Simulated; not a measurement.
Run report: In₄SbAs₃, geometry relaxation (part 1 of 2)

The run: geometry relaxation of In₄SbAs₃ (Cm, 8 atoms in the cell). Method and program: DFT, r2SCAN, plane waves, PAW, no spin polarisation.

The structure was built on a prototype by a generator; it need not be a known phase. The geometry comes from this level: PBE. Figures and captions count atoms from 1; the log counts them from 0 in places.

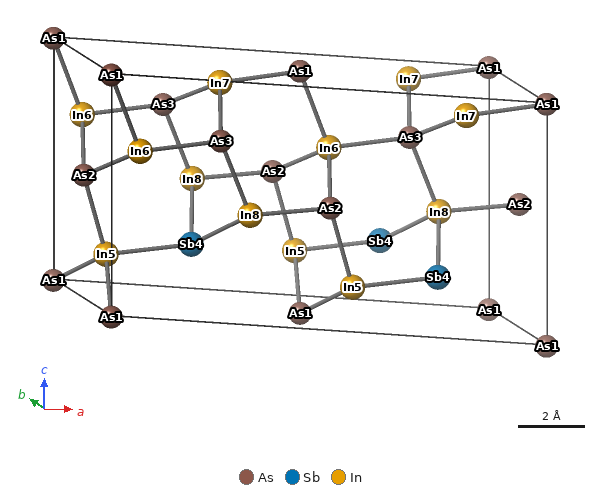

*The input geometry (ball-and-stick view of the cell 2 times as large as that of the calculation, set on its symmetry axes, seen slightly off an axis; atoms are numbered from 1 in the order of the input). An atom can appear more than once, as a periodic image.*

Near neighbours in the periodic cell (some may lie outside the picture): As has 4 In at 2.66 to 2.72 Å; Sb has 4 In at 2.81 to 2.85 Å; In has 3 As at 2.68 to 2.71 Å and 1 Sb at 2.83 to 2.85 Å; In has 4 As at 2.70 to 2.72 Å; In has 2 As at 2.66 to 2.68 Å and 2 Sb at 2.81 Å.

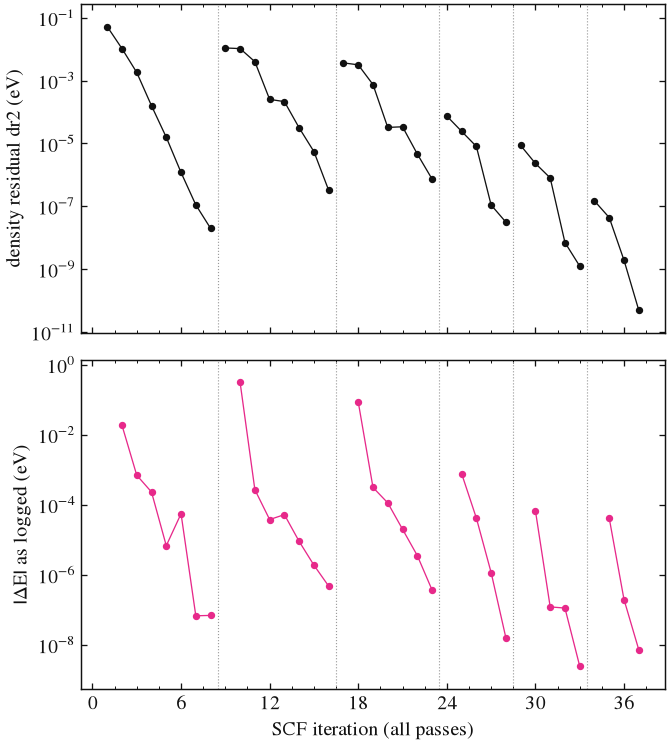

*Convergence of the self-consistent field: density residual dr2 and size of the energy change against the SCF iteration. The dotted lines part the SCF passes of the relaxation: geometry steps, rejected trials and re-solves on a re-selected basis.*

The 6 passes take 4 to 8 iterations each, 37 in all.

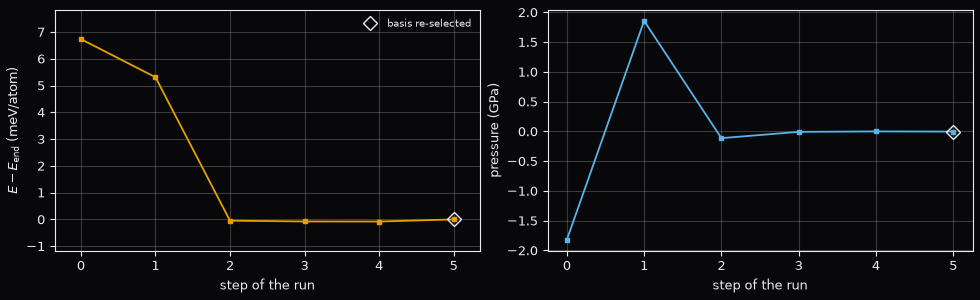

*Progress of the relaxation, step by step (the first geometry is step 0 here and step 1 in the log).*

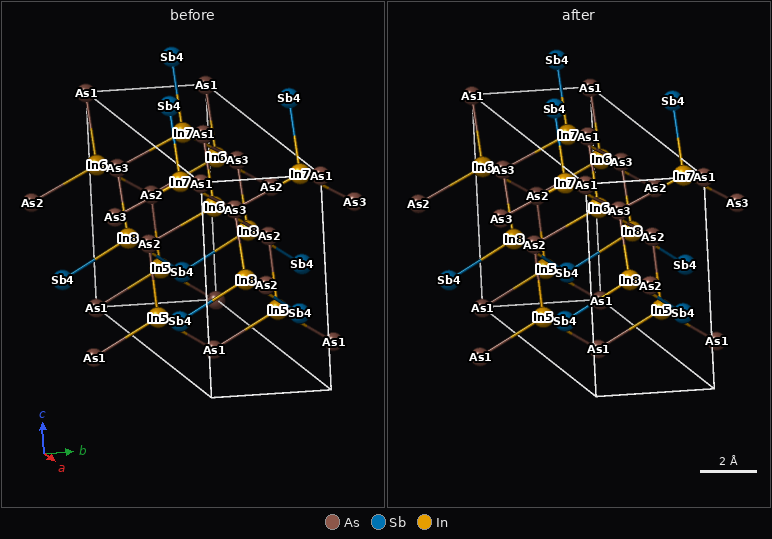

*Before (left) and after (right) the relaxation, at one scale (ball-and-stick view of the cell 2 times as large as that of the calculation, set on its symmetry axes, with bonded neighbours outside it, seen slightly off an axis).*

The energy falls by 6.8 meV per atom in 4 geometry steps. Largest force component: 0.023 eV/Å at the start, 0.00064 eV/Å at the end. The pressure goes from −1.82 to 0.00 GPa. The atoms keep their places relative to the cell (all moves are under 0.005 Å). The drawn cell changes as follows: a 14.770 → 14.590 Å (−1.2 %), b 4.458 → 4.401 Å (−1.3 %), c 7.717 → 7.622 Å (−1.2 %); the volume changes by −3.7 %. Distances before and after: As3–In6 2.697 → 2.662 Å, As1–In6 2.718 → 2.684 Å, As3–In7 2.688 → 2.654 Å, Sb4–In7 2.833 → 2.799 Å. The space group stays Cm (No. 8). A last SCF at the same geometry on a re-selected plane-wave basis shifts the energy by +0.1 meV per atom. (Atoms are counted from 1 in the order of the input.)

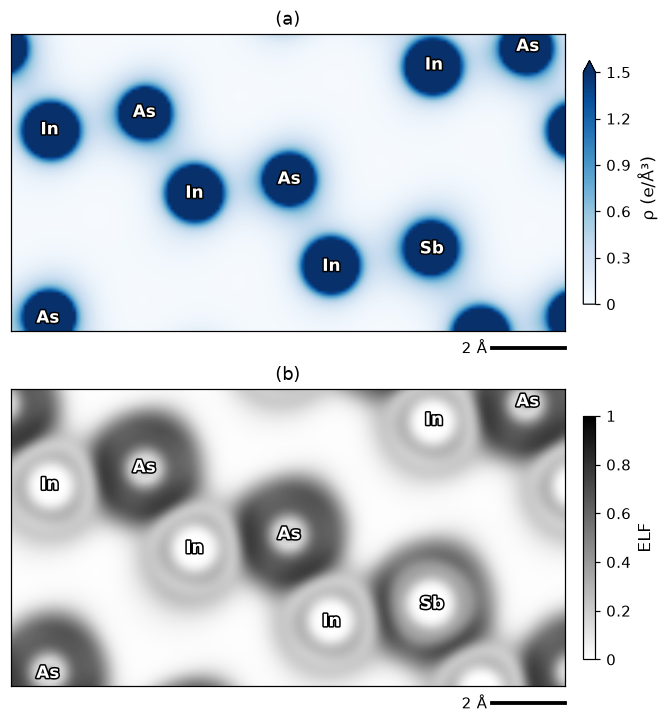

*(a) valence electron density; (b) ELF on the (010) plane of the conventional cell.*

In–As (2.63 Å): the density is about 0.42 e/Å³ at the midpoint; the ELF peaks at about 0.75 between the atoms, as expected for localised, shared-pair bonding. Away from the nuclei the density in this plane falls to 0.01 e/Å³ at its lowest. In a PAW calculation such maps are meaningful between the atoms, not at the nuclei.

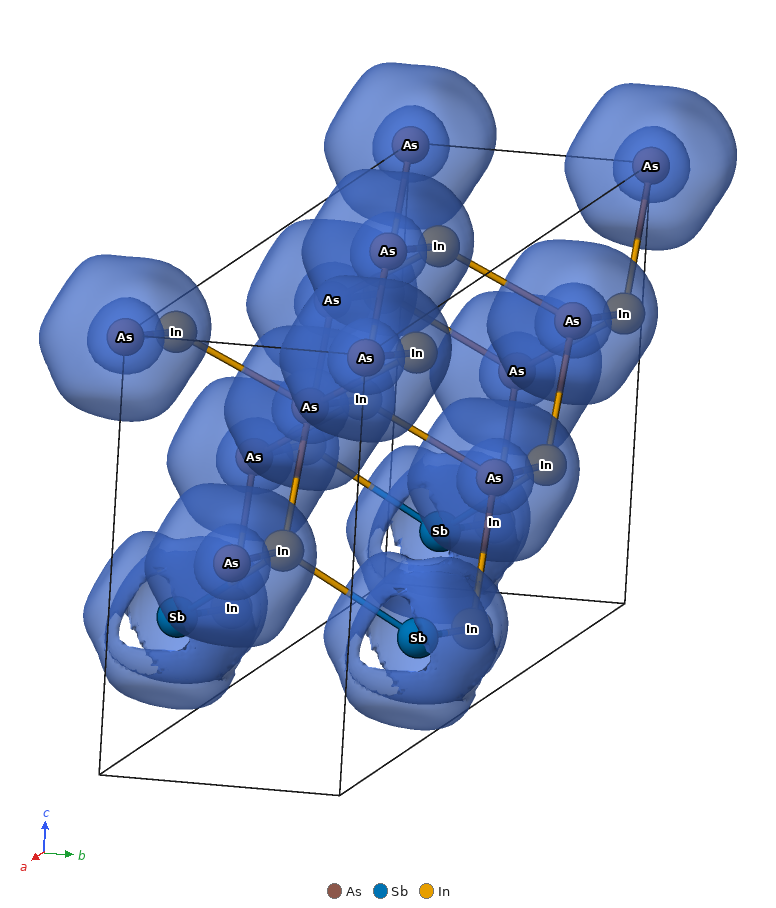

*Isosurface of the electron localisation function at 0.55 (blue), seen slightly off an axis. Only the valence region is drawn (cores and ρ < 0.01 e/Å³ removed). Sticks mark near contacts. The outline is the cell set on symmetry axes.*

Values along some short contacts: In–Sb (2.78 Å): the ELF peaks at about 0.65 between the atoms.

These pictures come from the run below.

## The input
```yaml
crystal:
  lattice:
    - [7.3849009284, -2.2287966989, -0.0043435137]
    - [7.3849009284, 2.2287966989, -0.0043435137]
    - [-1.347176646, 0.0, 7.5980367381]
  atoms:
    - { symbol: As, position: [0.0013658086, 0.0013658086, 0.0057724328] }
    - { symbol: As, position: [0.4980142446, 0.4980142446, 0.4950677505] }
    - { symbol: As, position: [0.7496281795, 0.7496281795, 0.2487133101] }
    - { symbol: Sb, position: [0.25102849, 0.25102849, 0.7508166802] }
    - { symbol: In, position: [0.4471173589, 0.4471173589, 0.8154538091] }
    - { symbol: In, position: [0.9350844928, 0.9350844928, 0.3129088822] }
    - { symbol: In, position: [0.185441049, 0.185441049, 0.0745290181] }
    - { symbol: In, position: [0.6823203766, 0.6823203766, 0.5467381169] }
kpoints:
  mp_grid: { grid: [6, 6, 4] }
hamiltonian:
  xc: r2scan
scf:
  occupations: { method: fermi_dirac, width: 0.02 }
relax:
  f_tol: 0.005
  cell: {}
output:
  write_density: true
  write_potential: true
  elf: true
  volumetric_format: npy
```

Command:
```bash
dft run input.yaml --threads 4 --pin off --max-ram 6451MiB --backend cpu --events-out ev --progress --plain --runs-dir out
```

## The program's output
```
Engine: dft, aarch64-unknown-linux-gnu
Pseudopotentials: kind: paw
Pseudopotential: As, paw, valence charge 15, recommended cutoff 500 eV (meta_gga), As.paw
Pseudopotential: Sb, paw, valence charge 15, recommended cutoff 500 eV (meta_gga), Sb.paw
Pseudopotential: In, paw, valence charge 13, recommended cutoff 500 eV (meta_gga), In.paw
Functional definition: r2SCAN
  parameter k0 = 0.174
  parameter k1 = 0.065
  parameter a1 = 4.9479
  exchange = r2scan_x(k0 = k0, k1 = k1, a1 = a1)
  correlation = r2scan_c
Crystal: 8 atoms, lattice volume = 250.093 Å³
Basis set: ecut = 500 eV, 6365 PW (Γ), exchange–correlation on 240×240×240 points (64 copies of the dense FFT grid, shifted against one another)
Bands: 68, of which v1, the nominal top of the filled ones, is band 56 counted from 1 (55 counted from 0)
Symmetry: 2 space group operations
Space group: Cm (ITA 8), of the structure as read, at distance tolerance 6.3e-5 Å
k-points: 47 of 144 (time reversal used)
Non-local potential: As, projectors of the file, l = 0: 2, l = 1: 2, l = 2: 3, l = 3: 1
Non-local potential: Sb, projectors of the file, l = 0: 2, l = 1: 2, l = 2: 2, l = 3: 2
Non-local potential: In, projectors of the file, l = 0: 2, l = 1: 2, l = 2: 2, l = 3: 2
PAW form: soft (Blöchl's): semilocal exchange-correlation on the pseudo side does not see the compensation charge
PAW frozen core: As, regenerated for the run's functional (the file was generated under x = pbe(κ = 0.804, μ = 0.2195149727645171), c = pbe(β = 0.06672455060314922))
PAW frozen core: Sb, regenerated for the run's functional (the file was generated under x = pbe(κ = 0.804, μ = 0.2195149727645171), c = pbe(β = 0.06672455060314922))
PAW frozen core: In, regenerated for the run's functional (the file was generated under x = pbe(κ = 0.804, μ = 0.2195149727645171), c = pbe(β = 0.06672455060314922))
PAW one-centre angular grid: As, 590 points (default); XC on 160 Gauss nodes
PAW one-centre angular grid: Sb, 590 points (default); XC on 160 Gauss nodes
PAW one-centre angular grid: In, 590 points (default); XC on 289 of its mesh's 2783 points in the sphere
Initial density: superposition of atomic densities (neutral atoms: chi_scale 0, normalization atom), corrected by the library's trained network
Initial wavefunctions: pseudopotential atomic-orbital guess
Functional: x = r2scan, c = r2scan; τ floored in thin density (d = 2e-4 eV/Å³)
SCF iter   1: F=—  HF=-43542.761136 eV  |F-HF|=—  |Δ(HF+E_count)|=         —  Δρ=5.88e-3  dr2=5.22e-2  dr2_τ=2.47e-2  ethr=1.77e-3  ⟨swp⟩=6.6  Hψ=13059  notcnv=0  defer=10
preconditioner: auto → Resta (q_TF=auto, 2.386 Å⁻¹)  ε∞=2.9  [insulator: Δε(μ)=0.069 eV  Ē_g=14.280 eV  σ=0.020 eV  W_gap=0.67  n_scr=58 (ndim 8)  ℏωp=19.9 eV  f_vac=0.124  D(μ)=0.28/eV (n_scr^D=0)  ε∞_Penn≈2.9]
SCF iter   2: F=—  HF=-43542.779779 eV  |F-HF|=—  |Δ(HF+E_count)|=   1.86e-2  Δρ=2.42e-3  dr2=1.04e-2  dr2_τ=3.08e-4  ethr=4.66e-5  ⟨swp⟩=3.0  Hψ=6847  notcnv=0  defer=295
SCF iter   3: F=—  HF=-43542.780477 eV  |F-HF|=—  |Δ(HF+E_count)|=   6.97e-4  Δρ=8.10e-4  dr2=1.81e-3  dr2_τ=2.36e-5  ethr=9.32e-6  ⟨swp⟩=3.0  Hψ=5331  notcnv=0  defer=295
SCF iter   4: F=—  HF=-43542.780707 eV  |F-HF|=—  |Δ(HF+E_count)|=   2.31e-4  Δρ=2.01e-4  dr2=1.58e-4  dr2_τ=3.52e-6  ethr=1.61e-6  ⟨swp⟩=2.0  Hψ=5531  notcnv=0  defer=295
SCF iter   5: F=—  HF=-43542.780714 eV  |F-HF|=—  |Δ(HF+E_count)|=   6.77e-6  Δρ=7.21e-5  dr2=1.57e-5  dr2_τ=2.74e-7  ethr=1.41e-7  ⟨swp⟩=2.0  Hψ=5534  notcnv=0  defer=295
SCF iter   6: F=—  HF=-43542.780770 eV  |F-HF|=—  |Δ(HF+E_count)|=   5.54e-5  Δρ=1.55e-5  dr2=1.19e-6  dr2_τ=1.33e-8  ethr=1.40e-8  ⟨swp⟩=2.0  Hψ=4829  notcnv=0  defer=295
SCF iter   7: F=—  HF=-43542.780770 eV  |F-HF|=—  |Δ(HF+E_count)|=   6.74e-8  Δρ=5.86e-6  dr2=1.11e-7  dr2_τ=2.11e-9  ethr=1.06e-9  ⟨swp⟩=2.0  Hψ=5064  notcnv=0  defer=295
SCF iter   8: F=-43542.780770 eV  HF=-43542.780770 eV  |F-HF|=1.92e-8  |Δ(HF+E_count)|=   6.91e-8  Δρ=1.95e-6  dr2=1.99e-8  dr2_τ=5.09e-10  ethr=8.93e-11  ⟨swp⟩=8.7  Hψ=21596  notcnv=0
SCF 1 converged in 8 iterations: F = -43542.780770 eV  dr2 = 1.99e-8
  greatest PAW one-centre occupation: 0.999 electrons in one spin orbital (limit 2), on the As atom at site 0 (counted from 0), in its partial waves of l = 2
relax step   1: F+E_penalty+E_count = -43542.78076966 eV  Δ(F+E_penalty+E_count) = +0.000e0 eV  max|allowed force component| = 2.260e-2 eV/Å  Δτ_max = 0.0000 Å  P = -1.820 GPa  Ω = 250.093 Å³  (8 SCF iters, dr2 threshold 1.00e-7 eV, accepted)
Crystal: 8 atoms, lattice volume = 233.302 Å³
Basis set: ecut = 500 eV, 5891 PW (Γ), exchange–correlation on 240×240×240 points (64 copies of the dense FFT grid, shifted against one another)
Initial density: handed on by an earlier stage of this run
Initial wavefunctions: those handed on with the density
iter 1 solved again at ethr=1.06e-5 eV; its pass at ethr=3.10e-3 eV (dr2=1.19e-2 eV) is discarded
SCF iter   1: F=—  HF=-43542.482443 eV  |F-HF|=—  |Δ(HF+E_count)|=         —  Δρ=1.61e-3  dr2=1.09e-2  dr2_τ=1.12e-1  ethr=1.06e-5  ⟨swp⟩=3.6  Hψ=15073  notcnv=0
preconditioner: auto → Resta (q_TF=auto, 2.414 Å⁻¹)  ε∞=3.0  [insulator: Δε(μ)=0.081 eV  Ē_g=14.515 eV  σ=0.020 eV  W_gap=0.74  n_scr=54 (ndim 8)  ℏωp=20.6 eV  f_vac=0.080  D(μ)=0.24/eV (n_scr^D=0)  ε∞_Penn≈3.0]
SCF iter   2: F=—  HF=-43542.792501 eV  |F-HF|=—  |Δ(HF+E_count)|=   3.10e-1  Δρ=1.71e-3  dr2=1.04e-2  dr2_τ=6.21e-5  ethr=9.71e-6  ⟨swp⟩=4.1  Hψ=6598  notcnv=0
preconditioner: auto → Kerker (q_TF=auto, 2.414 Å⁻¹)  [metal: Δε(μ)=0.035 eV  Ē_g=14.492 eV  σ=0.020 eV  W_gap=0.40  n_scr=54 (ndim 8)  ℏωp=20.6 eV  f_vac=0.085  D(μ)=0.35/eV (n_scr^D=0)]
SCF iter   3: F=—  HF=-43542.792233 eV  |F-HF|=—  |Δ(HF+E_count)|=   2.69e-4  Δρ=9.95e-4  dr2=3.99e-3  dr2_τ=2.01e-5  ethr=9.29e-6  ⟨swp⟩=1.2  Hψ=3207  notcnv=0
SCF iter   4: F=—  HF=-43542.792195 eV  |F-HF|=—  |Δ(HF+E_count)|=   3.78e-5  Δρ=3.41e-4  dr2=2.52e-4  dr2_τ=4.47e-6  ethr=3.56e-6  ⟨swp⟩=2.0  Hψ=6379  notcnv=0
SCF iter   5: F=—  HF=-43542.792143 eV  |F-HF|=—  |Δ(HF+E_count)|=   5.22e-5  Δρ=2.89e-4  dr2=2.14e-4  dr2_τ=1.87e-6  ethr=2.25e-7  ⟨swp⟩=2.0  Hψ=5828  notcnv=0
SCF iter   6: F=—  HF=-43542.792152 eV  |F-HF|=—  |Δ(HF+E_count)|=   8.96e-6  Δρ=9.37e-5  dr2=3.13e-5  dr2_τ=2.03e-7  ethr=1.91e-7  ⟨swp⟩=2.0  Hψ=3567  notcnv=0
SCF iter   7: F=—  HF=-43542.792154 eV  |F-HF|=—  |Δ(HF+E_count)|=   1.88e-6  Δρ=4.01e-5  dr2=5.49e-6  dr2_τ=4.25e-8  ethr=2.79e-8  ⟨swp⟩=2.0  Hψ=3854  notcnv=0
SCF iter   8: F=-43542.792154 eV  HF=-43542.792154 eV  |F-HF|=1.30e-7  |Δ(HF+E_count)|=   4.73e-7  Δρ=6.76e-6  dr2=3.22e-7  dr2_τ=1.62e-9  ethr=7.14e-10  ⟨swp⟩=8.0  Hψ=21777  notcnv=0
SCF 2 converged in 8 iterations: F = -43542.792154 eV  dr2 = 3.22e-7
  greatest PAW one-centre occupation: 0.999 electrons in one spin orbital (limit 2), on the As atom at site 2 (counted from 0), in its partial waves of l = 2
relax step   2: F+E_penalty+E_count = -43542.79215392 eV  Δ(F+E_penalty+E_count) = -1.138e-2 eV  max|allowed force component| = 7.291e-2 eV/Å  Δτ_max = 0.0052 Å  P = +1.857 GPa  Ω = 233.302 Å³  energy of the carried Pulay correction = +1.340e-3 eV  (8 SCF iters, dr2 threshold 8.00e-7 eV, accepted)
Crystal: 8 atoms, lattice volume = 241.462 Å³
Basis set: ecut = 500 eV, 6075 PW (Γ), exchange–correlation on 240×240×240 points (64 copies of the dense FFT grid, shifted against one another)
iter 1 solved again at ethr=3.47e-6 eV; its pass at ethr=3.10e-3 eV (dr2=3.88e-3 eV) is discarded
SCF iter   1: F=—  HF=-43542.748809 eV  |F-HF|=—  |Δ(HF+E_count)|=         —  Δρ=9.94e-4  dr2=3.65e-3  dr2_τ=3.25e-2  ethr=3.47e-6  ⟨swp⟩=3.9  Hψ=15702  notcnv=0
preconditioner: auto → Resta (q_TF=auto, 2.400 Å⁻¹)  ε∞=3.0  [insulator: Δε(μ)=0.068 eV  Ē_g=14.344 eV  σ=0.020 eV  W_gap=0.67  n_scr=54 (ndim 8)  ℏωp=20.3 eV  f_vac=0.112  D(μ)=0.27/eV (n_scr^D=0)  ε∞_Penn≈3.0]
SCF iter   2: F=—  HF=-43542.835233 eV  |F-HF|=—  |Δ(HF+E_count)|=   8.64e-2  Δρ=9.25e-4  dr2=3.17e-3  dr2_τ=3.00e-5  ethr=3.26e-6  ⟨swp⟩=3.5  Hψ=6685  notcnv=0
SCF iter   3: F=—  HF=-43542.834921 eV  |F-HF|=—  |Δ(HF+E_count)|=   3.12e-4  Δρ=4.73e-4  dr2=7.45e-4  dr2_τ=7.31e-6  ethr=2.83e-6  ⟨swp⟩=2.0  Hψ=3708  notcnv=0
SCF iter   4: F=—  HF=-43542.835034 eV  |F-HF|=—  |Δ(HF+E_count)|=   1.13e-4  Δρ=1.24e-4  dr2=3.23e-5  dr2_τ=1.77e-6  ethr=6.65e-7  ⟨swp⟩=2.0  Hψ=5829  notcnv=0
SCF iter   5: F=—  HF=-43542.835014 eV  |F-HF|=—  |Δ(HF+E_count)|=   2.00e-5  Δρ=1.04e-4  dr2=3.39e-5  dr2_τ=4.06e-7  ethr=2.89e-8  ⟨swp⟩=2.0  Hψ=5829  notcnv=0
SCF iter   6: F=—  HF=-43542.835010 eV  |F-HF|=—  |Δ(HF+E_count)|=   3.54e-6  Δρ=3.50e-5  dr2=4.62e-6  dr2_τ=3.34e-8  ethr=2.89e-8  ⟨swp⟩=2.0  Hψ=3529  notcnv=0
SCF iter   7: F=-43542.835010 eV  HF=-43542.835010 eV  |F-HF|=2.16e-7  |Δ(HF+E_count)|=   3.68e-7  Δρ=1.53e-5  dr2=7.36e-7  dr2_τ=4.98e-9  ethr=7.14e-10  ⟨swp⟩=7.8  Hψ=21400  notcnv=0
SCF 3 converged in 7 iterations: F = -43542.835010 eV  dr2 = 7.36e-7
relax step   3: F+E_penalty+E_count = -43542.83500956 eV  Δ(F+E_penalty+E_count) = -4.286e-2 eV  max|allowed force component| = 1.309e-2 eV/Å  Δτ_max = 0.0081 Å  P = -0.113 GPa  Ω = 241.462 Å³  energy of the carried Pulay correction = +6.775e-4 eV  (7 SCF iters, dr2 threshold 8.00e-7 eV, accepted)
Crystal: 8 atoms, lattice volume = 240.990 Å³
Basis set: ecut = 500 eV, 6059 PW (Γ), exchange–correlation on 240×240×240 points (64 copies of the dense FFT grid, shifted against one another)
iter 1 solved again at ethr=6.90e-8 eV; its pass at ethr=3.10e-3 eV (dr2=7.73e-5 eV) is discarded
```

Timing: the r2SCAN relaxation behind this (8 atoms in its input) took 3.3 min (wall time) on 4 threads of Arm Neoverse V2, with a peak memory of 1.8 GiB. The host was shared with other jobs. The program was a development build.
